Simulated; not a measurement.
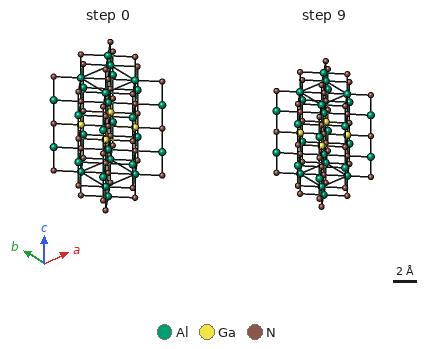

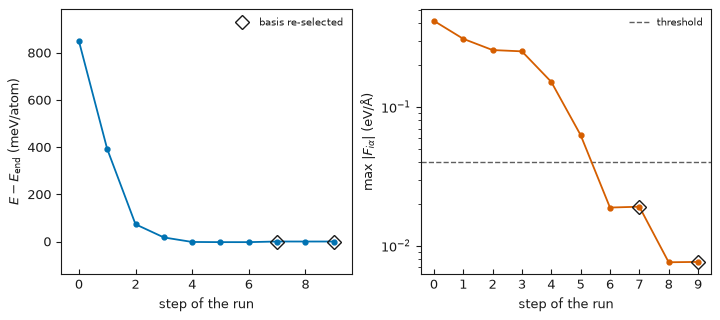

First and last geometry of a relaxation of crystalline Al3GaN4 (a generated structure, set up in P4/mmm) (coarse preliminary run), with the history of the run. The picture is a ball-and-stick view of the cell of the calculation, seen from a free direction.

Method: DFT PBE, scalar-relativistic, plane waves, PAW.

Input file:
```yaml
crystal:
  lattice:
    - [3.35222663, 0.0, 0.0]
    - [0.0, 3.35222663, 0.0]
    - [0.0, 0.0, 9.48152873]
  atoms:
    - { symbol: Al, position: [0.0, 0.0, 0.0] }
    - { symbol: Al, position: [0.5, 0.5, 0.25] }
    - { symbol: Al, position: [0.5, 0.5, 0.75] }
    - { symbol: Ga, position: [0.0, 0.0, 0.5] }
    - { symbol: "N", position: [0.0, 0.0, 0.75] }
    - { symbol: "N", position: [0.5, 0.5, 0.0] }
    - { symbol: "N", position: [0.0, 0.0, 0.25] }
    - { symbol: "N", position: [0.5, 0.5, 0.5] }
basis:
  ecutwfc: 420
kpoints:
  mp_grid: { grid: [6, 6, 2] }
hamiltonian:
  xc: pbe
scf:
  occupations: { method: gaussian, width: 0.1 }
  lower_state_search: "off"
output:
  forces: true
  stress: true
  eigenvalues: true
relax:
  adjacent_minimum: "off"
  f_tol: 0.04
  max_steps: 70
  cell: { stress_tol: 0.4 }
```

Run as
```bash
dft run input.yaml --threads 1 --pin off --max-ram 2560MiB --backend cpu --events-out ev --progress --plain --runs-dir out
```

What do the curves and the structures tell?

Answer. It converged. After 7 accepted moves (9 points after the start) the energy has fallen by 850 meV per atom. Largest force component: 0.42 eV/Å at the start, 0.0077 eV/Å at the end. The pressure goes from −40.39 to −0.03 GPa. The SCF was repeated twice at an unchanged geometry on a basis and grid sized afresh for the cell, which shifted the energy by 2.7 meV per atom at most. The largest moves relative to the cell, 0.051 Å, are those of N5 and N7. N7 goes along −c. Largest moves by element: N 0.051 Å, Al 0.035 Å. Ga stays in place. The volume changes by −34.2 %, with a = b 3.352 → 2.915 Å (−13.1 %), c 9.482 → 8.259 Å (−12.9 %). Near-neighbour distances that change, for instance: Al1–N5 2.370 → 2.014 Å, Al2–N6 2.370 → 2.030 Å, Al1–N6 2.370 → 2.061 Å, Ga4–N8 2.370 → 2.061 Å. The space group stays P4/mmm (No. 123). Cost: 71 s on 1 thread of Intel(R) Xeon(R) Processor @ 2.50GHz (Skylake/Cascade Lake), with other jobs on the host, peak memory 0.42 GiB.
